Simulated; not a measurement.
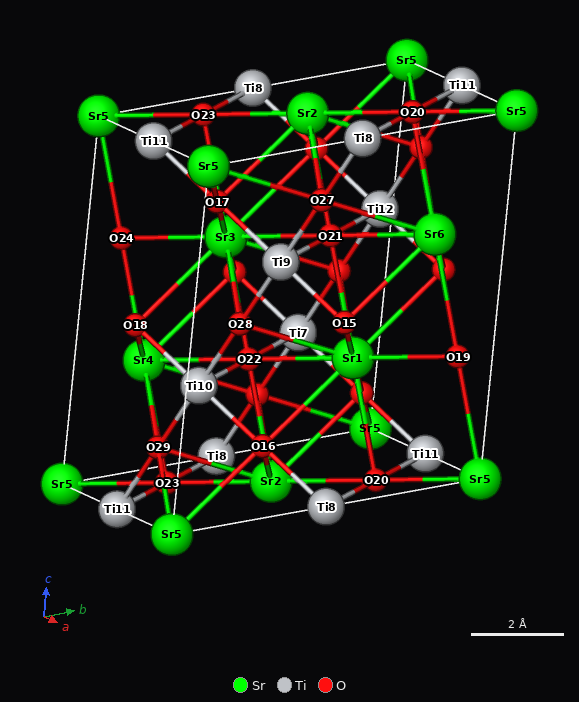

The structure as given in the input (ball-and-stick view of the cell of the calculation, seen slightly off an axis; atoms are numbered from 1 in the order of the input). An atom can appear more than once, as a periodic image.

# SrTiO3: single-point calculation (part 1 of 2)

- system: SrTiO3 (Pm-3m, 30 atoms in the cell)
- method: DFT PBE+U, scalar-relativistic, plane waves, PAW, Ueff = 4 eV on Ti d, no spin polarisation

The structure was built on a prototype by a generator; it need not be a known phase. It belongs to a series of runs on one base structure; here: all 6 sites taken by Sr. Figures and captions count atoms from 1; the log counts them from 0 in places.

## Log
```
Sr: projections on atomic orbitals take those of the free atom [Ar 3d10] 4s2 4p6 5s2, of charge +0.00 (hamiltonian.pseudopotentials.projection_atoms); the dataset's partial waves leave at most 2.8e-6 of an orbital's norm unspanned inside its sphere
Ti: projections on atomic orbitals take those of the free atom [Ne] 3s2 3p6 3d2 4s2, of charge +0.00 (hamiltonian.pseudopotentials.projection_atoms); the dataset's partial waves leave at most 4.1e-7 of an orbital's norm unspanned inside its sphere
O: projections on atomic orbitals take those of the free atom [He] 2s2 2p4, of charge +0.00 (hamiltonian.pseudopotentials.projection_atoms); the dataset's partial waves leave at most 1.9e-8 of an orbital's norm unspanned inside its sphere
Engine: dft, aarch64-unknown-linux-gnu
Pseudopotentials: kind: paw
Pseudopotential: Sr, paw, valence charge 10, recommended cutoff 420 eV (normal), Sr.paw
Pseudopotential: Ti, paw, valence charge 12, recommended cutoff 420 eV (normal), Ti.paw
Pseudopotential: O, paw, valence charge 6, recommended cutoff 420 eV (normal), O.paw
Functional definition: PBE
  parameter kappa = 0.804
  parameter beta = 0.06672455060314922
  exchange = pbe_x(kappa = kappa, mu = beta*pi^2/3)
  correlation = pbe_c(beta = beta)
Crystal: 30 atoms, lattice volume = 368.982 Å³
Basis set: ecut = 420 eV, 7235 PW (Γ), exchange–correlation on 96×96×120 points (8 copies of the dense FFT grid, shifted against one another)
Bands: 150, of which v1, the nominal top of the filled ones, is band 120 counted from 1 (119 counted from 0)
Symmetry: 24 space group operations
Space group: Pm-3m (ITA 221), of the structure as read, at distance tolerance 7.2e-5 Å
k-points: 14 of 32
Non-local potential: Sr, projectors of the file, l = 0: 3, l = 1: 2, l = 2: 2
Non-local potential: Ti, projectors of the file, l = 0: 3, l = 1: 2, l = 2: 3, l = 3: 1
Non-local potential: O, projectors of the file, l = 0: 2, l = 1: 2, l = 2: 1
PAW form: soft (Blöchl's): semilocal exchange-correlation on the pseudo side does not see the compensation charge
PAW one-centre angular grid: Sr, 110 points (default); XC on 64 Gauss nodes
PAW one-centre angular grid: Ti, 590 points (default); XC on 64 Gauss nodes
PAW one-centre angular grid: O, 110 points (default); XC on 64 Gauss nodes
Initial density: superposition of atomic densities (chi_scale 0.1, normalization cell, long waves of neutral atoms under a Hubbard term (reshape's long-wave potential 0.00 eV rms, cloud 2.61 Å wide))
Initial wavefunctions: pseudopotential atomic-orbital guess
Functional: x = pbe(κ = 0.804, μ = 0.2195149727645171), c = pbe(β = 0.06672455060314922)
SCF iter   1: F=—  HF=-46509.020733 eV  |F-HF|=—  |Δ(HF+E_count)|=         —  Δρ=6.15e-2  dr2=1.71e1  ethr=3.10e-3  ⟨swp⟩=7.0  Hψ=9722  notcnv=0  defer=68
preconditioner: auto → Resta (q_TF=auto, 2.540 Å⁻¹)  ε∞=4.8  [insulator: Δε(μ)=3.274 eV  Ē_g=13.237 eV  σ=0.020 eV  W_gap=1.00  n_scr=102 (ndim 8)  ℏωp=25.9 eV  f_vac=0.000  D(μ)=0.00/eV (n_scr^D=0)  ε∞_Penn≈4.8]
SCF iter   2: F=—  HF=-46506.227009 eV  |F-HF|=—  |Δ(HF+E_count)|=    2.79e0  Δρ=3.44e-2  dr2=3.14e0  ethr=3.10e-3  ⟨swp⟩=3.9  Hψ=4150  notcnv=0  defer=332
SCF iter   3: F=—  HF=-46505.995630 eV  |F-HF|=—  |Δ(HF+E_count)|=   2.31e-1  Δρ=1.54e-2  dr2=9.42e-1  ethr=1.31e-3  ⟨swp⟩=2.3  Hψ=2865  notcnv=0  defer=332
SCF iter   4: F=—  HF=-46506.055028 eV  |F-HF|=—  |Δ(HF+E_count)|=   5.94e-2  Δρ=6.01e-3  dr2=9.61e-2  ethr=3.92e-4  ⟨swp⟩=3.0  Hψ=3266  notcnv=0  defer=332
SCF iter   5: F=—  HF=-46506.079536 eV  |F-HF|=—  |Δ(HF+E_count)|=   2.45e-2  Δρ=1.62e-3  dr2=8.33e-3  ethr=4.00e-5  ⟨swp⟩=3.0  Hψ=3255  notcnv=0  defer=328
SCF iter   6: F=—  HF=-46506.082587 eV  |F-HF|=—  |Δ(HF+E_count)|=   3.05e-3  Δρ=3.41e-4  dr2=4.00e-4  ethr=3.47e-6  ⟨swp⟩=2.0  Hψ=2527  notcnv=0  defer=328
SCF iter   7: F=—  HF=-46506.082894 eV  |F-HF|=—  |Δ(HF+E_count)|=   3.07e-4  Δρ=1.34e-4  dr2=6.67e-5  ethr=1.67e-7  ⟨swp⟩=2.0  Hψ=3029  notcnv=0  defer=328
SCF iter   8: F=—  HF=-46506.082619 eV  |F-HF|=—  |Δ(HF+E_count)|=   2.75e-4  Δρ=7.46e-5  dr2=1.90e-5  ethr=2.78e-8  ⟨swp⟩=2.0  Hψ=3086  notcnv=0  defer=328
SCF iter   9: F=—  HF=-46506.082618 eV  |F-HF|=—  |Δ(HF+E_count)|=   3.07e-7  Δρ=1.81e-5  dr2=1.28e-6  ethr=7.93e-9  ⟨swp⟩=2.0  Hψ=2808  notcnv=0  defer=328
SCF iter  10: F=-46506.082618 eV  HF=-46506.082618 eV  |F-HF|=2.07e-8  |Δ(HF+E_count)|=   2.53e-8  Δρ=4.45e-6  dr2=6.80e-8  ethr=4.17e-11  ⟨swp⟩=13.5  Hψ=13251  notcnv=0
SCF 1 converged in 10 iterations: F = -46506.082618 eV  dr2 = 6.80e-8
  greatest PAW one-centre occupation: 0.999 electrons in one spin orbital (limit 2), on the Ti atom at site 11 (counted from 0), in its partial waves of l = 0
```

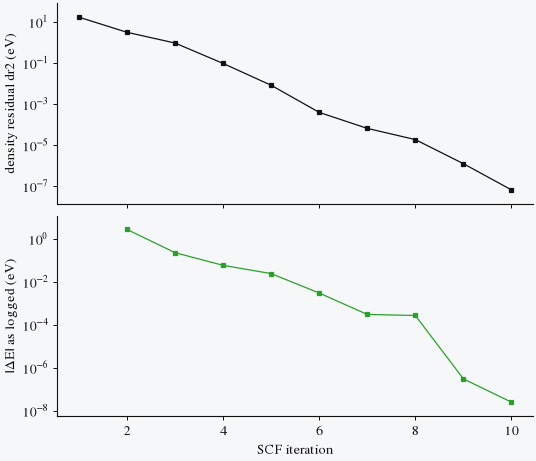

Convergence of the self-consistent field: density residual dr2 and size of the energy change against the SCF iteration. The residual falls at every step.

```
SCF converged after 10 iterations
Free energy (F): -46506.082618 eV
Harris-Foulkes:  -46506.082618 eV  (|F-HF|=2.07e-8)
Internal energy: -46506.082618 eV  (E = F + TS)
E sigma→0 (E₀):  -46506.082618 eV
Fermi energy:    10.873020 eV
--- Per-component energies (eV) ---
  E_band       = -1350.592910
  E_kinetic    = 6269.272937
  E_local      = -14511.932217  (includes V_loc(G=0)·N_el)
  E_nonlocal   = 2077.944068
  E_hartree    = 5052.573094
  E_xc         = -2976.417387
  E_vxc        = -3429.953499  (∫ρ·V_xc dr)
  E_hubbard    = 20.154727  (on-site DFT+U / exact-exchange correction)
  E_vhub       = 13.941277  (the Hubbard potential's part of the band-sum identity)
  E_paw        = -25275.206494  (= ΣΔE_a)
  E_vpaw       = -1875.054996  (= ΣTr[D̂ρ^β])
  E_aug_tail   = 0.044896  (compensation charges beyond the density's cutoff)
  E_ewald      = -17162.516243
  E_smearing   = -0.000000  (= −TS)
  E_closure    = -0.000000  (closes the sum)
  Σ components = -46506.082618   (vs F -46506.082618, Δ=0.00e0)
--- Forces (eV/Å), atoms counted from 1 ---
  atom   1  Sr     0.00000000     0.00000000     0.00000000
  atom   2  Sr     0.00000000     0.00000000     0.00000000
  atom   3  Sr     0.00000000     0.00000000    -0.00000000
  atom   4  Sr     0.00000000     0.00000000     0.00000000
  atom   5  Sr     0.00000000     0.00000000    -0.00000000
  atom   6  Sr     0.00000000     0.00000000    -0.00000000
  atom   7  Ti     0.00000000    -0.00000000     0.00000000
  atom   8  Ti     0.00000000     0.00000000     0.00000000
  atom   9  Ti    -0.00000000    -0.00000000    -0.00000000
  atom  10  Ti     0.00000000     0.00000000     0.00000000
  atom  11  Ti     0.00000000     0.00000000     0.00000000
  atom  12  Ti     0.00000000     0.00000000    -0.00000000
  atom  13  O      0.00000000     0.00000000     0.00000000
  atom  14  O      0.00000000     0.00000000     0.00000000
  atom  15  O      0.00000000    -0.00000000     0.00000000
  atom  16  O     -0.00000000    -0.00000000     0.00000000
  atom  17  O      0.00000000     0.00000000     0.00000000
  atom  18  O      0.00000000     0.00000000     0.00000000
  atom  19  O      0.00000000     0.00000000    -0.00000000
  atom  20  O      0.00000000     0.00000000     0.00000000
  atom  21  O      0.00000000    -0.00000000     0.00000000
  atom  22  O     -0.00000000     0.00000000     0.00000000
  atom  23  O      0.00000000    -0.00000000     0.00000000
  atom  24  O      0.00000000    -0.00000000     0.00000000
  atom  25  O      0.00000000     0.00000000    -0.00000000
  atom  26  O      0.00000000    -0.00000000     0.00000000
  atom  27  O      0.00000000     0.00000000     0.00000000
  atom  28  O      0.00000000     0.00000000    -0.00000000
  atom  29  O      0.00000000     0.00000000    -0.00000000
  atom  30  O      0.00000000     0.00000000    -0.00000000
  max |Σ_I F_I| component: 7.37e-26 eV/Å
--- Stress (GPa, compression-positive) ---
        0.004039       0.004312      -0.000000
        0.004312       0.011371       0.000000
       -0.000000       0.000000       0.004020
  P = ⅓ Tr σ = 0.0065 GPa (0.065 kbar)
--- Band table (eV; the first three rows and the last of 14) ---
  k-point 0: bands = ["-47.9128", "-47.9110", "-47.9110", "-47.9106", "-47.9106", "-47.9103", "-24.1500", "-24.1500", "-24.1488", "-24.1487", "-24.1393", "-24.1393", "-24.1362", "-24.1362", "-24.1351", "-24.1351", "-24.1079", "-24.1079", "-24.0991", "-24.0990", "-24.0989", "-24.0955", "-24.0955", "-24.0946", "-23.1439", "-23.1066", "-23.1066", "-23.0990", "-23.0990", "-23.0964", "-7.6490", "-7.4077", "-7.4077", "-7.1837", "-7.1837", "-6.9403", "-6.8457", "-6.8452", "-6.7825", "-6.7825", "-6.7000", "-6.7000", "-6.5723", "-6.5719", "-6.5264", "-6.5264", "-6.5181", "-6.5181", "-5.1566", "-5.1566", "-5.1322", "-5.1322", "-5.1321", "-5.0624", "-5.0624", "-5.0398", "-4.8513", "-4.8513", "-4.8320", "-4.8320", "-4.8297", "-4.8297", "-4.7660", "-4.7660", "-4.7424", "-4.7422", "5.1437", "5.3105", "5.3105", "5.4072", "5.5436", "5.5436", "5.6234", "5.8297", "5.8297", "5.9011", "5.9011", "5.9810", "5.9810", "6.0518", "6.0518", "6.7174", "6.7174", "6.7703", "6.7703", "6.8084", "6.8085", "6.8086", "6.9402", "6.9402", "7.1439", "7.1446", "7.3053", "7.3053", "7.4211", "7.4211", "7.8232", "7.9647", "7.9647", "8.1675", "8.1675", "8.2468", "8.2468", "8.2851", "8.2851", "8.5878", "8.5881", "8.5881", "8.6469", "8.6469", "8.6569", "8.6569", "9.2815", "9.2815", "9.2976", "9.2976", "9.2977", "9.4273", "9.4273", "9.6406", "12.0217", "12.0218", "12.0223", "13.2201", "13.2201", "13.3090", "13.3090", "13.4021", "13.4021", "13.5570", "13.5570", "13.5719", "13.5721", "13.6059", "13.6065", "13.6823", "13.6823", "13.8193", "13.8193", "13.9392", "14.3877", "14.3877", "14.5360", "15.0900", "15.0901", "15.2744", "15.2744", "15.5762", "16.5986", "16.5986"]
```

The PBE+U single point behind this (30 atoms in its input) took 12 s of wall time on 8 threads of Arm Neoverse V1, with a peak memory of 2.8 GiB. The command was `dft run input.yaml --threads 8 --pin off --max-ram 14336MiB --backend cpu --events-out ev --progress --plain --runs-dir out`. The host was shared, so the time is rough. The program was a development build.
